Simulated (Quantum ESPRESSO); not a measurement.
# Si/GaP(110) interfaces, stepped through the in-plane cubic lattice constant, part 3 of 10

Wanted: a table for Si/GaP(110) interfaces against the in-plane cubic lattice constant, and what can be fitted to it.

Quantum ESPRESSO 7.5; plane-wave DFT, PBE, GBRV ultrasoft pseudopotentials.

So far. Step 2 (Relaxing cell and ions, 5.43 Å):  The last row is no step: it is a fresh SCF in the final cell with a new plane-wave basis, +0 meV from the row before.

### 5. Variable-cell relaxation, 5.43 Å

System of this step: GaP, held at a = 5.43 Å in the (110) plane. Symmetry: Imm2, No. 44, orthorhombic system. Conventional cell: a = 3.840 Å, b = 3.938 Å, c = 5.430 Å, α = 90.00°, β = 90.00°, γ = 90.00°. Nearest to Ga lie 4 P at 2.35 to 2.39 Å. P has 4 Ga at 2.35 to 2.39 Å nearest. Farther neighbours are not listed.

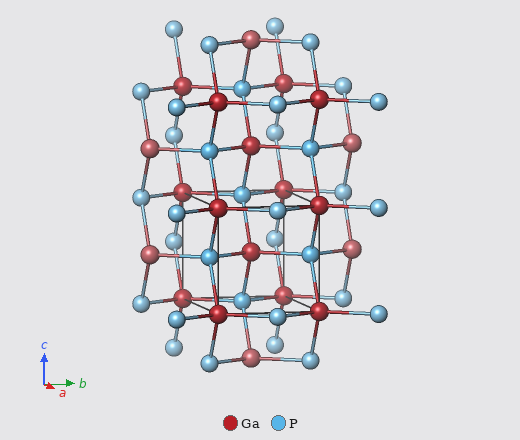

The cell of this step (gallium red, phosphorus blue). 1×1×2 cells are drawn. Some periodic images of atoms are drawn too.

The input, m0.relax.in:

```
&control
  prefix = 'm0.relax'
  outdir = './out'
  pseudo_dir = './pseudo'
  nstep = 70
  forc_conv_thr = 0.0004
  calculation = 'vc-relax'
/
&system
  ibrav = 0
  nat = 4
  ntyp = 2
  ecutwfc = 48
  ecutrho = 240
  occupations = 'smearing'
  smearing = 'fd'
  degauss = 0.002
/
&electrons
  conv_thr = 1e-09
  mixing_beta = 0.4
  electron_maxstep = 120
/
&ions
/
&cell
  cell_dofree = 'z'
  press_conv_thr = 0.4
/
ATOMIC_SPECIES
  Ga  69.7230  ga_pbe_v1.4.uspp.F.UPF
  P   30.9738  p_pbe_v1.5.uspp.F.UPF
CELL_PARAMETERS angstrom
  5.43000000000000 0.00000000000000 0.00000000000000
  0.00000000000000 3.83958982184295 0.00000000000000
  0.00000000000000 0.00000000000000 3.93788332128213
ATOMIC_POSITIONS crystal
  Ga  0.000000000000 0.000000000000 0.000000000000
  P   0.250000000000 0.500000000000 0.000000000000
  Ga  0.500000000000 0.500000000000 0.500000000000
  P   0.750000000000 0.000000000000 0.500000000000
K_POINTS automatic
  3 4 4 0 0 0
```

On the command line:

```bash
$ OMP_NUM_THREADS=1 mpirun -n 4 pw.x -nk 2 -in m0.relax.in > m0.relax.out
```

The log of the run:

```text
[banner, memory and clock lines left out]
Program PWSCF v.7.5 starts

          URL

     Found identity + ( -0.5000 -0.5000 -0.5000) symmetry
     This is a supercell, fractional translations are disabled
     Message from routine setup:
     using ibrav=0 with symmetry is DISCOURAGED, use correct ibrav instead

     bravais-lattice index     =            0
     lattice parameter (alat)  =      10.2612  a.u.
     unit-cell volume          =     554.0438 (a.u.)^3
     number of atoms/cell      =            4
     number of atomic types    =            2
     number of electrons       =        48.00
     number of Kohn-Sham states=           29
     kinetic-energy cutoff     =      48.0000  Ry
     charge density cutoff     =     240.0000  Ry
     scf convergence threshold =      1.0E-09
     mixing beta               =       0.4000
     number of iterations used =            8  plain     mixing
     energy convergence thresh.=      1.0E-04
     force convergence thresh. =      4.0E-04
     press convergence thresh. =      4.0E-01
     Exchange-correlation=  SLA  PW   PBX  PBC
                           (   1   4   3   4   0   0   0)
     nstep                     =           70

     celldm(1)=  10.261213  celldm(2)=   0.000000  celldm(3)=   0.000000
     celldm(4)=   0.000000  celldm(5)=   0.000000  celldm(6)=   0.000000

     crystal axes: (cart. coord. in units of alat)
               a(1) = (   1.000000   0.000000   0.000000 )
               a(2) = (   0.000000   0.707107   0.000000 )
               a(3) = (   0.000000   0.000000   0.725209 )

     reciprocal axes: (cart. coord. in units 2 pi/alat)
               b(1) = (  1.000000  0.000000  0.000000 )
               b(2) = (  0.000000  1.414214  0.000000 )
               b(3) = (  0.000000  0.000000  1.378913 )

     PseudoPot. # 1 for Ga read from file:
     ./pseudo/ga_pbe_v1.4.uspp.F.UPF
     Pseudo is Ultrasoft + core correction, Zval = 19.0
     Generated by new atomic code, or converted to UPF format
     Using radial grid of  871 points,  6 beta functions with:
                l(1) =   0
                l(2) =   0
                l(3) =   1
                l(4) =   1
                l(5) =   2
                l(6) =   2
     Q(r) pseudized with  8 coefficients,  rinner =    1.250   1.250   1.250
                                                       1.250   1.250

     PseudoPot. # 2 for P  read from file:
     ./pseudo/p_pbe_v1.5.uspp.F.UPF
     Pseudo is Ultrasoft + core correction, Zval =  5.0
     Generated by new atomic code, or converted to UPF format
     Using radial grid of  903 points,  6 beta functions with:
                l(1) =   0
                l(2) =   0
                l(3) =   1
                l(4) =   1
                l(5) =   2
                l(6) =   2
     Q(r) pseudized with  8 coefficients,  rinner =    1.300   1.300   1.300
                                                       1.300   1.300

     atomic species   valence    mass     pseudopotential
     Ga               19.00    69.72300     Ga( 1.00)
     P                 5.00    30.97380     P ( 1.00)

      4 Sym. Ops. (no inversion) found

   Cartesian axes

     site n.     atom                  positions (alat units)
         1        Ga     tau(   1) = (   0.0000000   0.0000000   0.0000000  )
         2        P      tau(   2) = (   0.2500000   0.3535534   0.0000000  )
         3        Ga     tau(   3) = (   0.5000000   0.3535534   0.3626044  )
         4        P      tau(   4) = (   0.7500000   0.0000000   0.3626044  )

     number of k points=    18  Fermi-Dirac smearing, width (Ry)=  0.0020
                       cart. coord. in units 2pi/alat
        k(    1) = (   0.0000000   0.0000000   0.0000000), wk =   0.0416667
        k(    2) = (   0.0000000   0.0000000   0.3447283), wk =   0.0833333
        k(    3) = (   0.0000000   0.0000000  -0.6894567), wk =   0.0416667
        k(    4) = (   0.0000000   0.3535534   0.0000000), wk =   0.0833333
        k(    5) = (   0.0000000   0.3535534   0.3447283), wk =   0.1666667
        k(    6) = (   0.0000000   0.3535534  -0.6894567), wk =   0.0833333
        k(    7) = (   0.0000000  -0.7071068   0.0000000), wk =   0.0416667
        k(    8) = (   0.0000000  -0.7071068   0.3447283), wk =   0.0833333
        k(    9) = (   0.0000000  -0.7071068  -0.6894567), wk =   0.0416667
        k(   10) = (   0.3333333   0.0000000   0.0000000), wk =   0.0833333
        k(   11) = (   0.3333333   0.0000000   0.3447283), wk =   0.1666667
        k(   12) = (   0.3333333   0.0000000  -0.6894567), wk =   0.0833333
        k(   13) = (   0.3333333   0.3535534   0.0000000), wk =   0.1666667
        k(   14) = (   0.3333333   0.3535534   0.3447283), wk =   0.3333333
        k(   15) = (   0.3333333   0.3535534  -0.6894567), wk =   0.1666667
        k(   16) = (   0.3333333  -0.7071068   0.0000000), wk =   0.0833333
        k(   17) = (   0.3333333  -0.7071068   0.3447283), wk =   0.1666667
        k(   18) = (   0.3333333  -0.7071068  -0.6894567), wk =   0.0833333

     Dense  grid:    34745 G-vectors     FFT dimensions: (  54,  36,  40)

     Smooth grid:    24845 G-vectors     FFT dimensions: (  45,  36,  36)

     Initial potential from superposition of free atoms

     starting charge      45.9997, renormalised to      48.0000
     Starting wfcs are   32 randomized atomic wfcs

     per-process dynamical memory:    46.0 Mb

     Self-consistent Calculation

     iteration #  1     ecut=    48.00 Ry     beta= 0.40
     Davidson diagonalization with overlap
     ethr =  1.00E-02,  avg # of iterations =  3.7

     total energy              =    -856.05895133 Ry
     estimated scf accuracy    <      14.20348653 Ry

     iteration #  2     ecut=    48.00 Ry     beta= 0.40
     Davidson diagonalization with overlap
     ethr =  1.00E-02,  avg # of iterations =  3.0

     total energy              =    -861.72124062 Ry
     estimated scf accuracy    <       1.83076650 Ry

     iteration #  3     ecut=    48.00 Ry     beta= 0.40
     Davidson diagonalization with overlap
     ethr =  3.81E-03,  avg # of iterations =  2.0

     total energy              =    -861.78232974 Ry
     estimated scf accuracy    <       0.20589996 Ry

     iteration #  4     ecut=    48.00 Ry     beta= 0.40
     Davidson diagonalization with overlap
     ethr =  4.29E-04,  avg # of iterations =  2.0

     total energy              =    -861.83855091 Ry
     estimated scf accuracy    <       0.00451371 Ry

     iteration #  5     ecut=    48.00 Ry     beta= 0.40
     Davidson diagonalization with overlap
     ethr =  9.40E-06,  avg # of iterations =  6.1

[...]
iteration # 12     ecut=    48.00 Ry     beta= 0.40
     Davidson diagonalization with overlap
     ethr =  1.86E-12,  avg # of iterations =  3.4

     total energy              =    -861.83947326 Ry
     estimated scf accuracy    <          2.4E-10 Ry

     iteration # 13     ecut=    48.00 Ry     beta= 0.40
     Davidson diagonalization with overlap
     ethr =  5.00E-13,  avg # of iterations =  2.6

     End of self-consistent calculation

          k = 0.0000 0.0000 0.0000 (  3075 PWs)   bands (ev):

   -86.4414 -86.4407 -86.4347 -86.4346 -86.4338 -86.4334  -6.9963  -6.8844
    -6.8828  -6.8783  -6.8238  -6.8220  -6.8162  -6.7878  -6.7823  -6.7602
    -4.8225  -1.8642   0.9289   4.7695   5.0304   7.4953   7.6256   7.6579
     9.0945   9.3055   9.4784  11.3627  11.4857

          k = 0.0000 0.0000 0.3458 (  3084 PWs)   bands (ev):

   -86.4413 -86.4410 -86.4348 -86.4347 -86.4337 -86.4335  -6.9804  -6.9131
    -6.8749  -6.8658  -6.8352  -6.8307  -6.8077  -6.7858  -6.7842  -6.7689
    -4.3163  -1.9527   1.1160   3.6794   4.7787   5.4398   6.2584   7.3730
     9.8920  10.7039  11.9906  12.0387  12.0889

          k = 0.0000 0.0000-0.6916 (  3108 PWs)   bands (ev):

   -86.4413 -86.4413 -86.4348 -86.4348 -86.4337 -86.4337  -6.9538  -6.9538
    -6.8524  -6.8524  -6.8519  -6.8519  -6.7880  -6.7880  -6.7817  -6.7817
    -3.0194  -3.0194   2.2278   2.2278   4.2639   4.2639   6.4502   6.4502
    10.8255  10.8255  13.3428  13.3428  13.4865

          k = 0.0000 0.3536 0.0000 (  3094 PWs)   bands (ev):

   -86.4413 -86.4410 -86.4347 -86.4346 -86.4338 -86.4338  -6.9819  -6.9181
    -6.8725  -6.8642  -6.8398  -6.8254  -6.8064  -6.7854  -6.7847  -6.7701
    -4.2874  -1.8819   1.1227   3.7558   4.8807   5.2055   6.3406   7.2241
     9.5614  10.3789  11.8755  11.8790  12.5341

          k = 0.0000 0.3536 0.3458 (  3104 PWs)   bands (ev):

   -86.4413 -86.4410 -86.4348 -86.4347 -86.4338 -86.4337  -6.9786  -6.9494
    -6.8518  -6.8481  -6.8441  -6.8242  -6.8017  -6.7993  -6.7757  -6.7744
    -3.8022  -1.8018   1.0933   3.9049   4.0656   4.2321   5.9423   5.9680
     9.8130  11.2805  12.1633  12.4267  13.5601

          k = 0.0000 0.3536-0.6916 (  3120 PWs)   bands (ev):

   -86.4413 -86.4413 -86.4349 -86.4349 -86.4338 -86.4338  -6.9770  -6.9770
    -6.8379  -6.8379  -6.8308  -6.8308  -6.8047  -6.8047  -6.7722  -6.7722
    -2.5802  -2.5802   1.8108   1.8108   4.5996   4.5996   5.1470   5.1470
    10.4714  10.4714  11.1340  11.1340  14.2372

          k = 0.0000-0.7071 0.0000 (  3100 PWs)   bands (ev):

   -86.4412 -86.4412 -86.4347 -86.4347 -86.4338 -86.4338  -6.9601  -6.9601
    -6.8523  -6.8523  -6.8484  -6.8484  -6.7846  -6.7846  -6.7842  -6.7842
    -2.9238  -2.9238   2.2376   2.2376   4.3029   4.3029   6.2763   6.2763
    10.5341  10.5341  13.2355  13.2355  13.3505

          k = 0.0000-0.7071 0.3458 (  3114 PWs)   bands (ev):

   -86.4413 -86.4413 -86.4347 -86.4347 -86.4338 -86.4338  -6.9799  -6.9799
    -6.8372  -6.8372  -6.8304  -6.8304  -6.8046  -6.8046  -6.7711  -6.7711
    -2.5178  -2.5178   1.7732   1.7732   4.6125   4.6125   5.1381   5.1381
    10.4232  10.4232  11.0063  11.0063  13.8111

          k = 0.0000-0.7071-0.6916 (  3120 PWs)   bands (ev):

   -86.4413 -86.4412 -86.4348 -86.4348 -86.4339 -86.4339  -6.9986  -6.9986
    -6.8186  -6.8186  -6.8182  -6.8182  -6.8161  -6.8161  -6.7654  -6.7654
    -1.9110  -1.9110   0.8610   0.8610   4.9662   4.9662   4.9794   4.9794
     9.2923   9.2923   9.4577   9.4577  18.0057

          k = 0.3333 0.0000 0.0000 (  3104 PWs)   bands (ev):

   -86.4414 -86.4412 -86.4348 -86.4347 -86.4337 -86.4336  -6.9724  -6.9151
    -6.8694  -6.8668  -6.8382  -6.8336  -6.8137  -6.7954  -6.7768  -6.7657
    -4.3470  -3.0560   2.6241   5.2342   5.3611   5.4853   6.4738   6.6889
     9.2794  10.3047  10.5090  11.3631  12.9142

          k = 0.3333 0.0000 0.3458 (  3092 PWs)   bands (ev):

   -86.4412 -86.4411 -86.4348 -86.4347 -86.4337 -86.4336  -6.9650  -6.9303
    -6.8669  -6.8644  -6.8468  -6.8454  -6.8007  -6.7891  -6.7777  -6.7695
    -3.8843  -2.7785   1.7344   3.2150   4.8958   5.8244   6.7611   6.8780
     9.8452  10.3058  12.1383  12.2574  12.6334

          k = 0.3333 0.0000-0.6916 (  3078 PWs)   bands (ev):

   -86.4412 -86.4412 -86.4347 -86.4347 -86.4336 -86.4336  -6.9573  -6.9573
    -6.8586  -6.8586  -6.8556  -6.8556  -6.7839  -6.7839  -6.7757  -6.7757
    -2.8826  -2.8826   1.2303   1.2303   5.9377   5.9377   6.5144   6.5144
     9.8964   9.8964  12.2935  12.2936  12.5680

          k = 0.3333 0.3536 0.0000 (  3114 PWs)   bands (ev):

   -86.4413 -86.4411 -86.4347 -86.4347 -86.4339 -86.4338  -6.9674  -6.9346
    -6.8642  -6.8641  -6.8501  -6.8413  -6.7993  -6.7879  -6.7785  -6.7702
    -3.8533  -2.7351   1.8189   3.3363   4.8901   5.6003   6.5731   6.8283
     9.6828  10.0285  12.2565  12.4811  12.5306

          k = 0.3333 0.3536 0.3458 (  3093 PWs)   bands (ev):

   -86.4412 -86.4411 -86.4347 -86.4347 -86.4338 -86.4338  -6.9675  -6.9501
    -6.8572  -6.8507  -6.8502  -6.8375  -6.7946  -6.7916  -6.7787  -6.7774
    -3.4071  -2.4439   1.6305   2.8955   3.8369   4.8671   5.7873   6.4916
    10.8921  11.1604  12.0050  12.9482  12.9828

          k = 0.3333 0.3536-0.6916 (  3102 PWs)   bands (ev):

   -86.4412 -86.4412 -86.4348 -86.4348 -86.4338 -86.4338  -6.9701  -6.9701
    -6.8483  -6.8483  -6.8372  -6.8372  -6.7936  -6.7936  -6.7769  -6.7769
    -2.4614  -2.4614   1.3575   1.3575   4.4090   4.4090   5.7140   5.7140
    10.3502  10.3502  12.7737  12.7737  14.0361

          k = 0.3333-0.7071 0.0000 (  3092 PWs)   bands (ev):

   -86.4412 -86.4412 -86.4346 -86.4346 -86.4338 -86.4338  -6.9646  -6.9646
    -6.8556  -6.8556  -6.8550  -6.8550  -6.7805  -6.7805  -6.7771  -6.7771
    -2.7862  -2.7862   1.2684   1.2684   5.9137   5.9137   6.3410   6.3410
     9.6384   9.6384  12.2427  12.2427  12.3918

          k = 0.3333-0.7071 0.3458 (  3110 PWs)   bands (ev):

   -86.4412 -86.4412 -86.4348 -86.4347 -86.4339 -86.4339  -6.9738  -6.9738
    -6.8473  -6.8473  -6.8371  -6.8371  -6.7932  -6.7932  -6.7754  -6.7754
    -2.3993  -2.3993   1.3551   1.3551   4.3729   4.3729   5.6692   5.6692
    10.3093  10.3093  12.6417  12.6417  13.9678

          k = 0.3333-0.7071-0.6916 (  3120 PWs)   bands (ev):

   -86.4412 -86.4412 -86.4349 -86.4349 -86.4339 -86.4339  -6.9851  -6.9851
    -6.8374  -6.8374  -6.8216  -6.8216  -6.8024  -6.8024  -6.7744  -6.7744
    -1.8420  -1.8420   1.0121   1.0121   4.2757   4.2757   4.3797   4.3797
    11.1290  11.1290  11.2867  11.2867  15.2328

     the Fermi energy is     8.4349 ev

!    total energy              =    -861.83947326 Ry
     estimated scf accuracy    <          3.6E-12 Ry
     smearing contrib. (-TS)   =      -0.00000000 Ry
     internal energy E=F+TS    =    -861.83947326 Ry

     The total energy is F=E-TS. E is the sum of the following terms:
     one-electron contribution =    -795.23953959 Ry
     hartree contribution      =     414.26583274 Ry
     xc contribution           =    -108.99488433 Ry
     ewald contribution        =    -371.87088207 Ry

     convergence has been achieved in  13 iterations

     Forces acting on atoms (cartesian axes, Ry/au):

     atom    1 type  1   force =    -0.00010057    0.00000000    0.00000000
     atom    2 type  2   force =     0.00010039    0.00000000    0.00000000
     atom    3 type  1   force =    -0.00010029    0.00000000    0.00000000
     atom    4 type  2   force =     0.00010047    0.00000000    0.00000000

     Total force =     0.000201     Total SCF correction =     0.000005

     Computing stress (Cartesian axis) and pressure

          total   stress  (Ry/bohr**3)                   (kbar)     P=       14.33
   0.00008890   0.00000000   0.00000000           13.08        0.00        0.00
   0.00000000   0.00020319   0.00000000            0.00       29.89        0.00
   0.00000000   0.00000000   0.00000009            0.00        0.00        0.01

     XML data file, charge density, pseudopotentials, collected wavefunctions

                                        0.00s GPU  (    2330 calls)
```

Wall time 94 s (4 MPI ranks of Arm Neoverse N1, shared host); peak memory 0.36 GiB.

Relaxation path:

```csv
step,energy less that of the first step (eV),largest force (eV/Å),volume (Å³)
1,0.0000,0.1864,82.10
2,-0.0028,0.1036,81.96
3,-0.0039,0.0002,81.82
4,-0.0040,0.0025,81.83
5,-0.0040,0.0026,81.85
6,-0.0036,0.0026,81.85
```

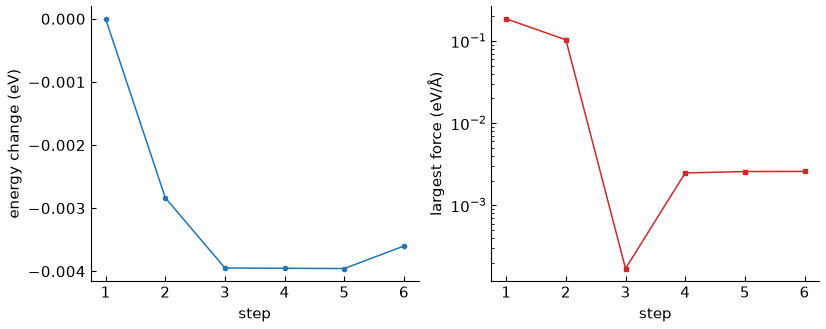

Energy and largest force along the relaxation.

```csv
cell as run,before,after,change
a (Å),5.430,5.430,+0.0 %
b (Å),3.840,3.840,+0.0 %
c (Å),3.938,3.926,-0.3 %
volume (Å³/atom),20.53,20.46,-0.3 %
```

 The last row is no step: it is a fresh SCF in the final cell with a new plane-wave basis, +0 meV from the row before.

This step gave:

| Property | Result |
| --- | --- |
| free energy | -11725.9234 eV |
| Fermi energy | 8.435 eV |

(Part 3 of 10 ends here.)

[Logs are printed without paths, hosts, clocks, repeated set-up lines and the standing remarks that a program may print on its own settings, such as how far it seeks lower states.]

[Hosts, paths, dates, database ids (printed as entryN), source tags and the programs' standing remarks are cut or masked in the printed files.]

[Maps of the electrostatic potential energy from the unnamed code leave out the sawtooth potential of an applied field or a dipole correction, so their vacuum need not be flat; planar profiles and work functions include it.]
